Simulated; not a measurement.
**Energy of C along an even scaling of the cell**

System: C (P6/mmm, 3 atoms in the cell).
Method: DFT, revPBE, plane waves (420 eV) with PAW, scalar-relativistic, no spin polarisation.

The 5 runs differ only in the geometry, by an even scaling of the cell at fixed fractional positions.

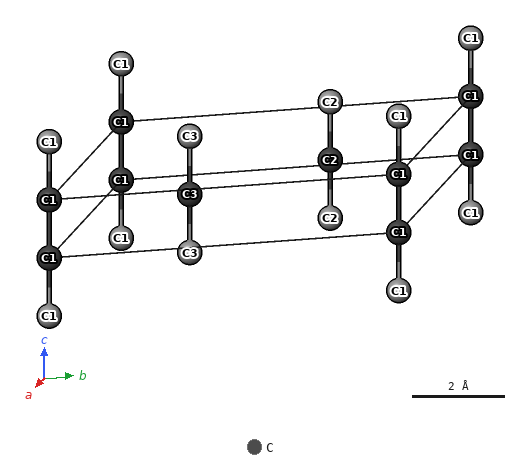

Figure 1. The structure of run 3 (ball-and-stick view of the cell of the calculation, seen slightly off an axis; neighbours outside the cell are drawn fainter; atoms are numbered from 1 in the order of the input).

## Input of run 3
```yaml
crystal:
  lattice:
    - [8.0882906655, 1.0e-10, 0.0]
    - [-4.0441453328, 7.0046651894, 0.0]
    - [0.0, 0.0, 1.3046791636]
  atoms:
    - { symbol: C, position: [0.0, 0.0, 0.0] }
    - { symbol: C, position: [0.3333333333, 0.6666666667, 0.5] }
    - { symbol: C, position: [0.6666666667, 0.3333333333, 0.5] }
hamiltonian:
  xc: revpbe
  pseudopotentials:
    kind: paw
    paw:
      C: "pseudopotentials/C.paw"
basis:
  ecutwfc: 420
  fft_grid_basis: typed
kpoints:
  mp_grid: { grid: [5, 5, 27], shift: [0, 0, 0] }
magnetization:
  spin_polarized: false
scf:
  occupations: { method: fermi_dirac, width: 0.1 }
  lower_state_search: "off"
output:
  stress: true
```

Run 2 differs from it as follows:
```diff
-    - [8.0882906655, 1.0e-10, 0.0]
-    - [-4.0441453328, 7.0046651894, 0.0]
-    - [0.0, 0.0, 1.3046791636]
+    - [7.9832360386, 1.0e-10, 0.0]
+    - [-3.9916180194, 6.9136852138, 0.0]
+    - [0.0, 0.0, 1.2877333603]
```

## Results, with one run withheld

```tsv
run	volume per atom (Å³)	free energy per atom, from the lowest run given (meV)	pressure (GPa)
1	21.796	34.69	8.65
2	23.692	?	?
3	24.639	0.00	−3.66
4	25.587	30.38	−6.53
5	26.535	76.32	−8.93
```

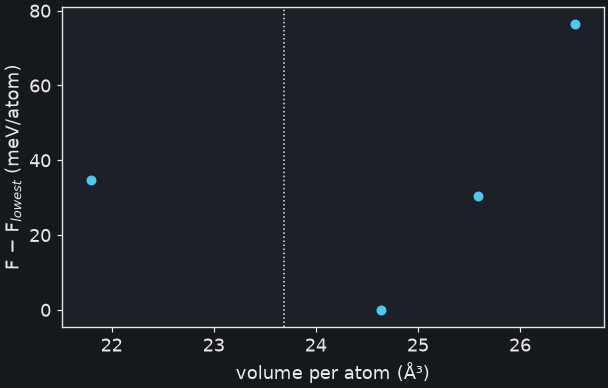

Figure 2. Free energy per atom of the runs given; the dotted line marks run 2.

Estimate the energy of run 2 from the others.

A quadratic polynomial in V^(−2/3) (the Birch–Murnaghan form), fitted to the 4 runs given, misses them by at most 0.19 meV per atom. With x = V^(−2/3) − 0.11846 Å⁻², it reads F = −2.6071 − 6539.4 x + 1.0708e+06 x² (meV per atom). At run 2 it gives −12.50 meV per atom, and the run itself gives −11.89. The slope of the fit gives a pressure −dF/dV of −0.34 GPa there, and the run prints −0.25 GPa. The two needn't agree exactly: the fit is approximate, and the printed stress carries an error of its own. The fit has its minimum at 23.608 Å³ per atom, where V d²F/dV² gives 95.4 GPa. Cell shape and fractional positions are held, so this is the stiffness under even scaling; the relaxed bulk modulus wasn't computed.

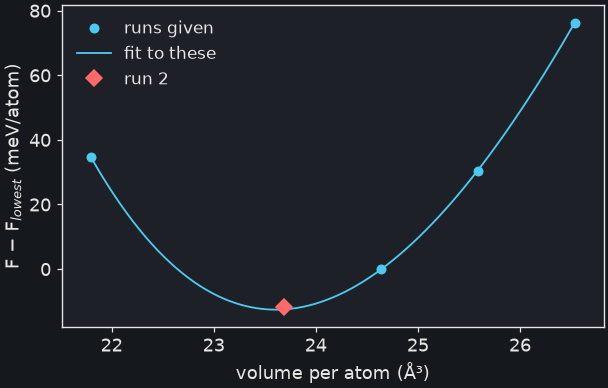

Figure 3. The fit and the withheld run.

## Output, shortened to warnings, some set-up lines, iterations and results (run 2)
```
Basis set: ecut = 420 eV, 1379 PW (Γ)
Symmetry: 24 space group operations
k-points: 70 of 675
Initial density: superposition of atomic densities (neutral atoms: chi_scale 0, normalization atom), corrected by the library's trained network
[...]
SCF iter   1: F=—  HF=-752.953621 eV  |F-HF|=—  |Δ(HF+E_count)|=         —  Δρ=4.49e-3  dr2=4.21e-3  ethr=1.77e-3  ⟨swp⟩=4.9  Hψ=4463  notcnv=0
SCF iter   2: F=—  HF=-752.962087 eV  |F-HF|=—  |Δ(HF+E_count)|=   8.47e-3  Δρ=5.80e-4  dr2=3.10e-4  ethr=3.50e-5  ⟨swp⟩=2.4  Hψ=1818  notcnv=0  defer=15
SCF iter   3: F=—  HF=-752.962197 eV  |F-HF|=—  |Δ(HF+E_count)|=   1.09e-4  Δρ=1.80e-4  dr2=1.91e-5  ethr=2.58e-6  ⟨swp⟩=2.4  Hψ=1189  notcnv=0  defer=17
SCF iter   4: F=—  HF=-752.962208 eV  |F-HF|=—  |Δ(HF+E_count)|=   1.09e-5  Δρ=4.57e-5  dr2=1.82e-6  ethr=1.59e-7  ⟨swp⟩=2.2  Hψ=1060  notcnv=0  defer=17
SCF iter   5: F=-752.962208 eV  HF=-752.962208 eV  |F-HF|=4.39e-9  |Δ(HF+E_count)|=   5.85e-8  Δρ=5.18e-6  dr2=2.29e-8  ethr=1.51e-8  ⟨swp⟩=2.4  Hψ=1170  notcnv=0  defer=17
SCF iter   6: F=-752.962208 eV  HF=-752.962208 eV  |F-HF|=3.21e-11  |Δ(HF+E_count)|=   1.08e-9  Δρ=4.53e-7  dr2=1.17e-10  ethr=1.91e-10  ⟨swp⟩=2.8  Hψ=2642  notcnv=0
SCF 1 converged in 6 iterations: F = -752.962208 eV  dr2 = 1.17e-10
SCF converged after 6 iterations
Free energy (F): -752.962208 eV
Harris-Foulkes:  -752.962208 eV  (|F-HF|=3.21e-11)
Internal energy: -752.917068 eV  (E = F + TS)
E sigma→0 (E₀):  -752.939638 eV
Entropy (-TS):   -0.045139 eV (-15.046 meV/atom)
Fermi energy:    -0.597648 eV
--- Per-component energies (eV) ---
  E_band       = -109.284220
  E_kinetic    = 264.522044
  E_local      = -802.274413  (includes V_loc(G=0)·N_el)
  E_nonlocal   = 81.966860
  E_hartree    = 269.397025
  E_xc         = -140.416453
  E_vxc        = -172.763528  (∫ρ·V_xc dr)
  E_paw        = -300.578199  (= ΣΔE_a)
  E_vpaw       = -19.529415  (= ΣTr[D̂ρ^β])
  E_aug_tail   = 0.000023  (compensation charges beyond the density's cutoff)
  E_ewald      = -125.498953
  E_core_change = -0.035002  (= ΣΔE_core)
  E_smearing   = -0.045139  (= −TS)
  E_closure    = 0.000000  (closes the sum)
  Σ components = -752.962208   (vs F -752.962208, Δ=0.00e0)
--- Stress (GPa, compression-positive) ---
        0.116789       0.000000       0.000000
       -0.000000       0.116789       0.000000
        0.000000       0.000000      -0.997962
  P = ⅓ Tr σ = -0.2548 GPa (-2.548 kbar)
```

Run times: 5 timed runs behind this (revPBE equation of state; inputs of 3 atoms) took 0.99 to 1.4 s of wall time each (median 1.2 s), on 2 threads of Intel Xeon 6975P-C (Granite Rapids). The hosts were shared, so the times are rough. The program was a development build.
